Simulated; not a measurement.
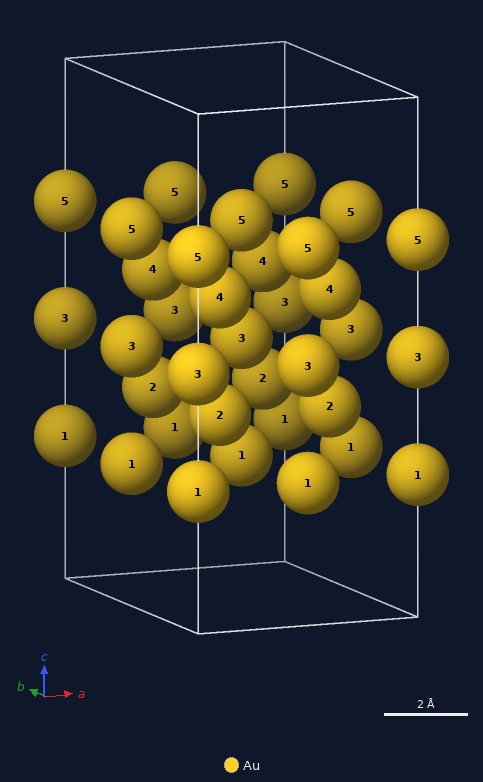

Figure 1. The input geometry (spheres-only view of the 2 × 2 repeat of the cell, with the vacuum cut short, seen slightly off an axis; atoms are numbered from 1 in the order of the input).

## Single-point calculation of Au

Au (slab, 5 atoms in the cell), computed with DFT, PBEsol, all-electron LAPW, scalar-relativistic, no spin polarisation.

Figures and captions count atoms from 1; the log counts them from 0 in places.

## Input file
```yaml
crystal:
  lattice:
    - [2.8875555845, 0.0, 0.0]
    - [0.0, 4.0836202698, 0.0]
    - [0.0, 0.0, 21.7751]
  atoms:
    - { symbol: Au, position: [0.0, 0.0, 0.3673918567] }
    - { symbol: Au, position: [0.5, 0.5, 0.4336959281] }
    - { symbol: Au, position: [0.0, 0.0, 0.5] }
    - { symbol: Au, position: [0.5, 0.5, 0.5663040719] }
    - { symbol: Au, position: [0.0, 0.0, 0.6326081433] }
kpoints:
  mp_grid: { grid: [14, 10, 1] }
scf:
  occupations: { method: fermi_dirac, width: 0.08 }
hamiltonian:
  xc: pbesol
  pseudopotentials: { kind: all_electron, lapw: { basis_error: 0.001 } }
output:
  forces: true
  stress: true
  eigenvalues: true
  populations: true
  dos: { projected: true, de: 0.2, e_range: [-14, 8] }
efield:
  axis: 3
  amplitude: 0
  dipole_correction: true
```

Run as:
```bash
dft run input.yaml --threads 2 --pin off --max-ram 4096MiB --backend cpu --events-out ev --progress --plain --runs-dir out
```

## Log
```
Au: projections on atomic orbitals take those of the free atom 1s2 2s2 2p6 3s2 3p6 3d10 4s2 4p6 4d10 4f14 5s2 5p6 5d10 6s1, of charge +0.00 (hamiltonian.pseudopotentials.projection_atoms)
LAPW: plane waves up to 8.058 Å⁻¹, error target 1.0e-3 eV per atom; small_component_spin mean_spin; Au in spheres of 1.444 Å, 43 of its electrons in bands, Dirac shells [] (how accurate: hamiltonian.pseudopotentials.lapw.basis_error, Limitations)
Engine: dft, aarch64-unknown-linux-gnu
Pseudopotentials: kind: all_electron
Pseudopotential: Au, LAPW, valence charge 43, lapw/all_electron/scalar/gaussian/Au, Koelling and Harmon's equation, gaussian nucleus
Functional definition: PBEsol
  exchange = pbesol_x
  correlation = pbesol_c
Crystal: 5 atoms, lattice volume = 256.765 Å³
Basis set: ecut = 247.40145172936425 eV, 2283 PW (Γ), exchange–correlation at level 2
Bands: 129, of which v1, the nominal top of the filled ones, is band 108 counted from 1 (107 counted from 0)
Symmetry: 4 space group operations
k-points: 48 of 140
Non-local potential: Au, projectors of the file, none
Initial density: superposition of atomic densities (neutral atoms: chi_scale 0, normalization atom)
Initial wavefunctions: plane waves of lowest kinetic energy (no species holds an atomic orbital)
Functional: x = pbesol(κ = 0.804, μ = 0.12345679012345678), c = pbesol(β = 0.046)
iter 1 solved again at ethr=3.14e-4 eV; its pass at ethr=1.00e-1 eV (dr2=6.76e-1 eV) is discarded
SCF iter   1: F=—  HF=-2585412.861341 eV  |F-HF|=—  |Δ(HF+E_count)|=         —  Δρ=1.48e-2  dr2=6.76e-1  ethr=3.14e-4  p=-0.000 e·Å  D=-8.87e-14 V/Å  ΔV_dip=0.00 eV  dr2_dipole=3.89e-12  V_vac-E_F(+/−)=4.34/4.34 eV  ⟨swp⟩=3.0  Hψ=38338  notcnv=0
efield: sawtooth ramp at fractional position 0.9500 (placed from the atoms, in the widest stretch of the axis that holds none; the zero of the levels goes with the place), width 0.1000; the density the first Hamiltonian is built on has a dipole p = 0.000 e·Å; the dipole correction subtracts the counter field D = 1.39e-13 V/Å, which shifts the + side's vacuum level by -0.00 eV against the − side's; the planar-averaged density in the ramp window peaks in size at 1.9e-7 e/Å³
preconditioner: auto → LDOS  [metal: Δε(μ)=0.022 eV  Ē_g=11.177 eV  σ=0.080 eV  W_gap=0.07  n_scr=70 (ndim 8)  ℏωp=17.2 eV  f_vac=0.639  D(μ)=1.56/eV (n_scr^D=6)  β→1.0]
SCF iter   2: F=—  HF=-2585413.543957 eV  |F-HF|=—  |Δ(HF+E_count)|=   6.83e-1  Δρ=7.91e-3  dr2=3.59e-1  ethr=3.14e-4  p=-0.000 e·Å  D=-8.51e-7 V/Å  ΔV_dip=0.00 eV  dr2_dipole=4.14e-11  V_vac-E_F(+/−)=5.38/5.38 eV  ⟨swp⟩=3.0  Hψ=20075  notcnv=0
iter 3 solved again at ethr=3.21e-6 eV; its pass at ethr=1.67e-4 eV (dr2=6.91e-3 eV) is discarded
SCF iter   3: F=—  HF=-2585411.494726 eV  |F-HF|=—  |Δ(HF+E_count)|=    2.05e0  Δρ=1.21e-3  dr2=6.92e-3  ethr=3.21e-6  p=-0.000 e·Å  D=-1.89e-7 V/Å  ΔV_dip=0.00 eV  dr2_dipole=1.15e-12  V_vac-E_F(+/−)=5.17/5.17 eV  ⟨swp⟩=2.0  Hψ=32282  notcnv=0
SCF iter   4: F=—  HF=-2585411.481788 eV  |F-HF|=—  |Δ(HF+E_count)|=         —  Δρ=7.24e-4  dr2=2.74e-3  ethr=3.21e-6  p=0.000 e·Å  D=4.11e-8 V/Å  ΔV_dip=-0.00 eV  dr2_dipole=6.57e-13  V_vac-E_F(+/−)=5.07/5.07 eV  ⟨swp⟩=3.0  Hψ=18048  notcnv=0
the basis was enlarged: its passes take 693.6 KiB over the memory plan, 2 of 2 planned eigensolver slots
SCF iter   5: F=—  HF=-2585411.481249 eV  |F-HF|=—  |Δ(HF+E_count)|=   5.39e-4  Δρ=2.31e-4  dr2=1.48e-4  ethr=1.28e-6  p=0.000 e·Å  D=8.15e-10 V/Å  ΔV_dip=-0.00 eV  dr2_dipole=7.85e-14  V_vac-E_F(+/−)=5.09/5.09 eV  ⟨swp⟩=2.1  Hψ=17921  notcnv=0
SCF iter   6: F=—  HF=-2585411.481246 eV  |F-HF|=—  |Δ(HF+E_count)|=   2.72e-6  Δρ=7.94e-5  dr2=2.68e-5  ethr=6.88e-8  p=0.000 e·Å  D=7.76e-9 V/Å  ΔV_dip=-0.00 eV  dr2_dipole=1.21e-14  V_vac-E_F(+/−)=5.08/5.08 eV  ⟨swp⟩=2.8  Hψ=17988  notcnv=0
SCF iter   7: F=—  HF=-2585411.481246 eV  |F-HF|=—  |Δ(HF+E_count)|=   2.21e-7  Δρ=2.03e-5  dr2=1.43e-6  ethr=1.24e-8  p=-0.000 e·Å  D=-2.05e-9 V/Å  ΔV_dip=0.00 eV  dr2_dipole=8.40e-18  V_vac-E_F(+/−)=5.09/5.09 eV  ⟨swp⟩=2.4  Hψ=17934  notcnv=0
SCF iter   8: F=—  HF=-2585411.481247 eV  |F-HF|=—  |Δ(HF+E_count)|=   1.20e-6  Δρ=6.14e-6  dr2=1.40e-7  ethr=6.65e-10  p=-0.000 e·Å  D=-1.12e-9 V/Å  ΔV_dip=0.00 eV  dr2_dipole=1.32e-16  V_vac-E_F(+/−)=5.09/5.09 eV  ⟨swp⟩=3.0  Hψ=18180  notcnv=0
SCF iter   9: F=-2585411.481247 eV  HF=-2585411.481247 eV  |F-HF|=3.54e-8  |Δ(HF+E_count)|=   6.98e-8  Δρ=2.40e-6  dr2=1.30e-8  ethr=6.53e-11  p=-0.000 e·Å  D=-5.97e-10 V/Å  ΔV_dip=0.00 eV  dr2_dipole=3.82e-17  V_vac-E_F(+/−)=5.09/5.09 eV  ⟨swp⟩=3.0  Hψ=18027  notcnv=0
SCF 1 converged in 9 iterations: F = -2585411.481247 eV  dr2 = 1.30e-8
SCF converged after 9 iterations
Free energy (F): -2585411.481247 eV
Harris-Foulkes:  -2585411.481247 eV  (|F-HF|=3.54e-8)
Internal energy: -2585411.448703 eV  (E = F + TS)
E sigma→0 (E₀):  -2585411.464975 eV
Entropy (-TS):   -0.032544 eV (-6.509 meV/atom)
Fermi energy:    4.838536 eV
Dipole field:    D = -0.000000 V/Å  (p = -0.000000 e·Å, saw-weighted, corrected)
Work function:   Φ+ = 5.0855 eV   Φ− = 5.0855 eV
Levels:          The Fermi level and band energies are counted from a zero that moves with the ramp; work functions are not
--- Per-component energies (eV) ---
  E_band       = -23494.949645
  E_kinetic    = 2946496.258377
  E_xc         = -48853.052730
  E_efield     = 0.000000  (sawtooth field / dipole correction)
  E_electrostatic = -5483054.654350  (all electrons and nuclei)
  E_smearing   = -0.032544  (= −TS)
  E_closure    = 0.000000  (closes the sum)
  E_atoms      = -2585393.775825  (free atoms, spherical and without spin; not in F)
  Σ components = -2585411.481247   (vs F -2585411.481247, Δ=0.00e0)
  Basis errors (estimates in eV, not in F): energy 3.3e-4 per atom: plane waves 2.9e-4 (1.6e-4 summed), levels above the bands 8.3e-64, relativity 2.2e-8, radial functions 3.3e-5, core shells 1.3e-8; eigenvalues (radial functions only) 8.4e-7; not estimated: angular momenta, meshes, grids; target (lapw.basis_error) 1.0e-3; muffin-tin radii Au 1.444 Å
--- Forces (eV/Å), atoms counted from 1 ---
  atom   1  Au     0.00000000     0.00000000     0.49636878
  atom   2  Au     0.00000000     0.00000000    -0.55977340
  atom   3  Au     0.00000000     0.00000000    -0.00000001
  atom   4  Au     0.00000000     0.00000000     0.55977338
  atom   5  Au     0.00000000     0.00000000    -0.49636877
  max |Σ_I F_I| component: 1.53e-8 eV/Å
--- Stress (GPa, compression-positive) ---
       -3.568594       0.000000       0.000000
        0.000000      -2.130030       0.000000
        0.000000       0.000000      -0.779040
  P = ⅓ Tr σ = -2.1592 GPa (-21.592 kbar)
--- Band table (eV; the first three rows and the last of 48) ---
  k-point 0: bands = ["-317.6377", "-317.6338", "-317.6338", "-317.6177", "-317.6140", "-317.6088", "-317.6088", "-317.6007", "-317.6007", "-317.5950", "-317.5950", "-317.5923", "-317.5923", "-317.5877", "-317.5877", "-316.9882", "-316.9882", "-316.9850", "-316.9850", "-316.9730", "-316.9730", "-316.9725", "-316.9725", "-316.9713", "-316.9713", "-100.5549", "-100.5108", "-100.5095", "-99.8900", "-99.8900", "-73.6046", "-73.6007", "-73.5959", "-73.5919", "-73.5856", "-73.5802", "-73.5778", "-73.5697", "-73.5696", "-73.5631", "-73.5631", "-73.5630", "-73.5628", "-73.5601", "-73.5601", "-73.5574", "-73.5572", "-73.5523", "-73.5523", "-73.5497", "-73.5496", "-72.9526", "-72.9526", "-72.9523", "-72.9523", "-72.9410", "-72.9410", "-72.9373", "-72.9373", "-72.9346", "-72.9346", "-72.9301", "-72.9301", "-72.9300", "-72.9300", "-52.0280", "-51.9449", "-51.9279", "-51.9278", "-51.9157", "-51.8690", "-51.8587", "-51.8520", "-51.8436", "-51.2929", "-51.2929", "-51.2845", "-51.2844", "-51.2506", "-51.2478", "-4.2236", "-2.3502", "-1.7389", "-1.3358", "-0.9595", "-0.6014", "-0.0467", "0.0033", "0.1504", "0.4864", "0.5402", "0.6388", "0.7779", "0.9581", "1.3128", "1.4498", "1.4683", "1.5583", "1.9431", "1.9779", "2.1921", "2.4838", "2.4951", "2.8347", "2.9154", "2.9741", "3.3003", "3.5041", "5.4834", "7.3464", "8.1375", "9.7671", "9.8900", "10.3464", "10.8099", "11.3664", "11.9095", "12.8854", "13.5906", "13.7245", "13.8838", "14.8078", "15.6603", "16.0443", "16.8501", "16.8710", "17.3836", "18.2875", "18.5318"]
  k-point 1: bands = ["-317.6377", "-317.6338", "-317.6338", "-317.6177", "-317.6140", "-317.6088", "-317.6088", "-317.6007", "-317.6007", "-317.5950", "-317.5950", "-317.5923", "-317.5923", "-317.5877", "-317.5877", "-316.9882", "-316.9882", "-316.9850", "-316.9850", "-316.9730", "-316.9730", "-316.9725", "-316.9725", "-316.9713", "-316.9713", "-100.5548", "-100.5109", "-100.5095", "-99.8900", "-99.8900", "-73.6046", "-73.6007", "-73.5959", "-73.5919", "-73.5856", "-73.5802", "-73.5778", "-73.5697", "-73.5696", "-73.5631", "-73.5631", "-73.5630", "-73.5628", "-73.5601", "-73.5601", "-73.5574", "-73.5572", "-73.5523", "-73.5523", "-73.5497", "-73.5496", "-72.9526", "-72.9526", "-72.9523", "-72.9523", "-72.9410", "-72.9410", "-72.9373", "-72.9373", "-72.9346", "-72.9346", "-72.9301", "-72.9301", "-72.9300", "-72.9300", "-52.0272", "-51.9535", "-51.9278", "-51.9268", "-51.9068", "-51.8701", "-51.8591", "-51.8519", "-51.8446", "-51.2930", "-51.2930", "-51.2847", "-51.2846", "-51.2503", "-51.2476", "-4.1176", "-2.3250", "-1.7074", "-1.3264", "-0.9713", "-0.7578", "0.0448", "0.1383", "0.1629", "0.4704", "0.5546", "0.7028", "0.8931", "0.9758", "1.0934", "1.3865", "1.4885", "1.6998", "1.9188", "1.9333", "2.2342", "2.4755", "2.5463", "2.7550", "2.8575", "3.0535", "3.2542", "3.5181", "5.5545", "6.4837", "8.3006", "9.1826", "9.9598", "10.0366", "11.2688", "11.5577", "11.6169", "12.8574", "13.3593", "14.0608", "14.8058", "14.8676", "15.7787", "16.2283", "16.2532", "16.9202", "17.3694", "17.4469", "18.0790"]
  k-point 2: bands = ["-317.6377", "-317.6338", "-317.6338", "-317.6177", "-317.6140", "-317.6088", "-317.6088", "-317.6007", "-317.6007", "-317.5950", "-317.5950", "-317.5923", "-317.5923", "-317.5877", "-317.5877", "-316.9882", "-316.9882", "-316.9850", "-316.9850", "-316.9730", "-316.9730", "-316.9725", "-316.9725", "-316.9713", "-316.9713", "-100.5546", "-100.5110", "-100.5095", "-99.8900", "-99.8900", "-73.6046", "-73.6007", "-73.5959", "-73.5919", "-73.5856", "-73.5802", "-73.5778", "-73.5697", "-73.5696", "-73.5631", "-73.5631", "-73.5630", "-73.5628", "-73.5601", "-73.5601", "-73.5574", "-73.5572", "-73.5523", "-73.5523", "-73.5497", "-73.5496", "-72.9526", "-72.9526", "-72.9523", "-72.9523", "-72.9410", "-72.9410", "-72.9373", "-72.9373", "-72.9346", "-72.9346", "-72.9301", "-72.9301", "-72.9300", "-72.9300", "-52.0250", "-51.9675", "-51.9274", "-51.9239", "-51.8923", "-51.8734", "-51.8599", "-51.8517", "-51.8473", "-51.2932", "-51.2932", "-51.2853", "-51.2851", "-51.2497", "-51.2472", "-3.8079", "-2.2633", "-1.6505", "-1.3447", "-0.9981", "-0.8692", "0.1234", "0.2992", "0.3272", "0.3659", "0.5864", "0.8142", "0.8652", "1.0699", "1.1874", "1.2460", "1.4438", "1.8226", "1.8430", "2.0146", "2.2448", "2.4074", "2.5894", "2.7046", "2.8190", "3.1357", "3.1439", "3.5604", "5.1135", "5.7513", "7.5656", "8.3783", "10.0667", "10.2396", "10.5715", "11.8326", "11.8914", "12.7302", "14.0823", "14.2771", "14.7117", "15.3741", "15.7226", "15.9748", "16.3279", "16.8590", "17.3138", "17.4598", "17.6227"]
  k-point 47: bands = ["-317.6377", "-317.6338", "-317.6338", "-317.6177", "-317.6140", "-317.6088", "-317.6088", "-317.6007", "-317.6007", "-317.5950", "-317.5950", "-317.5923", "-317.5923", "-317.5877", "-317.5877", "-316.9882", "-316.9882", "-316.9850", "-316.9850", "-316.9730", "-316.9730", "-316.9725", "-316.9725", "-316.9713", "-316.9713", "-100.5501", "-100.5075", "-100.5055", "-99.8860", "-99.8860", "-73.6043", "-73.6012", "-73.5959", "-73.5918", "-73.5856", "-73.5800", "-73.5780", "-73.5696", "-73.5695", "-73.5632", "-73.5631", "-73.5629", "-73.5628", "-73.5608", "-73.5607", "-73.5572", "-73.5569", "-73.5521", "-73.5521", "-73.5497", "-73.5497", "-72.9530", "-72.9530", "-72.9523", "-72.9523", "-72.9407", "-72.9407", "-72.9373", "-72.9373", "-72.9347", "-72.9347", "-72.9301", "-72.9301", "-72.9300", "-72.9300", "-52.0569", "-52.0330", "-51.9683", "-51.9238", "-51.9168", "-51.9079", "-51.9061", "-51.8842", "-51.8595", "-51.4047", "-51.4047", "-51.2771", "-51.2770", "-51.2414", "-51.2389", "-1.8297", "-1.7195", "-0.7385", "-0.6117", "-0.5898", "-0.0655", "-0.0565", "0.0176", "0.3886", "0.4001", "0.4547", "0.6962", "0.7709", "0.7979", "1.4498", "1.7210", "1.8991", "2.0495", "2.3196", "2.6209", "3.0048", "3.0665", "3.0798", "3.0999", "3.2804", "5.2785", "5.4709", "7.9046", "8.0817", "8.1018", "8.2189", "8.3526", "8.7137", "8.7795", "10.2978", "11.9974", "12.3443", "12.5922", "14.1091", "14.3066", "14.6345", "15.1432", "15.5182", "15.8409", "16.2582", "16.6123", "16.7370", "16.7379", "16.7827"]
--- Löwdin populations: 5 sites ---
  site symbol       q [e]
     0     Au     78.9489
     1     Au     78.8252
     2     Au     78.8227
     3     Au     78.8252
     4     Au     78.9489
  spilling = 0.001592 (of n_electrons = 395.000000)
```

## File populations.tsv
```
# site	symbol	l	j	q
# orbitals = lowdin
# n_electrons = 395.000000
# spilling = 0.001592
# projection_atom_Au: 1s2 2s2 2p6 3s2 3p6 3d10 4s2 4p6 4d10 4f14 5s2 5p6 5d10 6s1
0	Au	0_1S	-	2.000000
0	Au	0_2S	-	1.999998
0	Au	0_3S	-	1.999974
0	Au	0_4S	-	1.999737
0	Au	0_5S	-	1.996172
0	Au	0_6S	-	1.159767
0	Au	1_2P	-	6.000000
0	Au	1_3P	-	5.999999
0	Au	1_4P	-	5.999989
0	Au	1_5P	-	5.998806
0	Au	2_3D	-	10.000000
0	Au	2_4D	-	9.999996
0	Au	2_5D	-	9.794513
0	Au	3_4F	-	13.999995
1	Au	0_1S	-	2.000000
1	Au	0_2S	-	1.999996
1	Au	0_3S	-	1.999954
1	Au	0_4S	-	1.999537
1	Au	0_5S	-	1.993223
1	Au	0_6S	-	1.082687
1	Au	1_2P	-	6.000000
1	Au	1_3P	-	5.999999
1	Au	1_4P	-	5.999991
1	Au	1_5P	-	5.999057
1	Au	2_3D	-	10.000000
1	Au	2_4D	-	9.999995
1	Au	2_5D	-	9.750761
1	Au	3_4F	-	13.999994
2	Au	0_1S	-	2.000000
2	Au	0_2S	-	1.999996
2	Au	0_3S	-	1.999951
2	Au	0_4S	-	1.999511
2	Au	0_5S	-	1.992878
2	Au	0_6S	-	1.073123
2	Au	1_2P	-	6.000000
2	Au	1_3P	-	5.999999
2	Au	1_4P	-	5.999991
2	Au	1_5P	-	5.999051
2	Au	2_3D	-	10.000000
2	Au	2_4D	-	9.999995
2	Au	2_5D	-	9.758211
2	Au	3_4F	-	13.999994
3	Au	0_1S	-	2.000000
3	Au	0_2S	-	1.999996
3	Au	0_3S	-	1.999954
3	Au	0_4S	-	1.999537
3	Au	0_5S	-	1.993223
3	Au	0_6S	-	1.082687
3	Au	1_2P	-	6.000000
3	Au	1_3P	-	5.999999
3	Au	1_4P	-	5.999991
3	Au	1_5P	-	5.999057
3	Au	2_3D	-	10.000000
3	Au	2_4D	-	9.999995
3	Au	2_5D	-	9.750761
3	Au	3_4F	-	13.999994
4	Au	0_1S	-	2.000000
4	Au	0_2S	-	1.999998
4	Au	0_3S	-	1.999974
4	Au	0_4S	-	1.999737
4	Au	0_5S	-	1.996172
4	Au	0_6S	-	1.159767
4	Au	1_2P	-	6.000000
4	Au	1_3P	-	5.999999
4	Au	1_4P	-	5.999989
4	Au	1_5P	-	5.998806
4	Au	2_3D	-	10.000000
4	Au	2_4D	-	9.999996
4	Au	2_5D	-	9.794513
4	Au	3_4F	-	13.999995
```

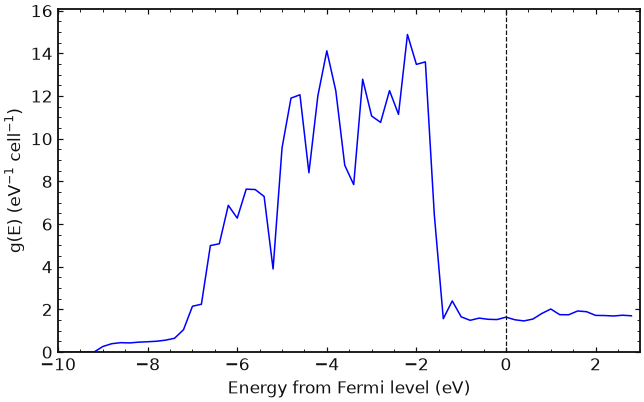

Figure 2. Density of states, with energies from the Fermi level. There are states at the Fermi level: a metal at this level of theory.

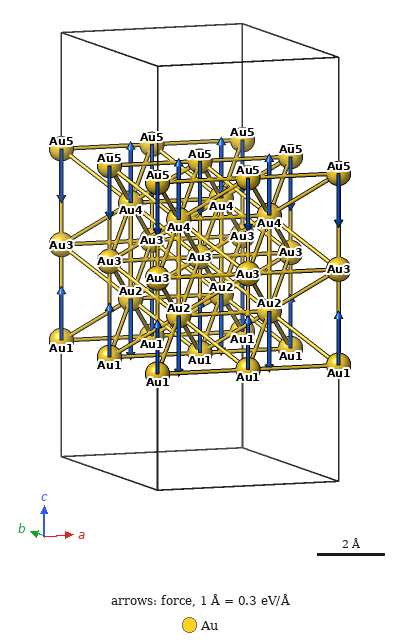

Figure 3. Forces on the atoms as blue arrows (ball-and-stick view of the 2 × 2 repeat of the cell, with the vacuum cut short, seen slightly off an axis; atoms are numbered from 1 in the order of the input). The largest act on Au2, Au4 (0.56 eV/Å); Au1, Au5 (0.50 eV/Å). The geometry is not a stationary point of this energy.

## Results in brief

- outcome: converged
- electrons in bands: 215
- free energy: −2585411.4812 eV
- Fermi energy: 4.839 eV
- electronic character: metal
- largest force (length of the vector): 0.560 eV/Å
- hardware: 2 threads of Arm Neoverse V2, 24 GiB of memory available, shared host
- wall time: 6.4 min (CPU time 13 min)
- peak memory: 1.7 GiB

Spin–orbit coupling is left out, which matters for Au.
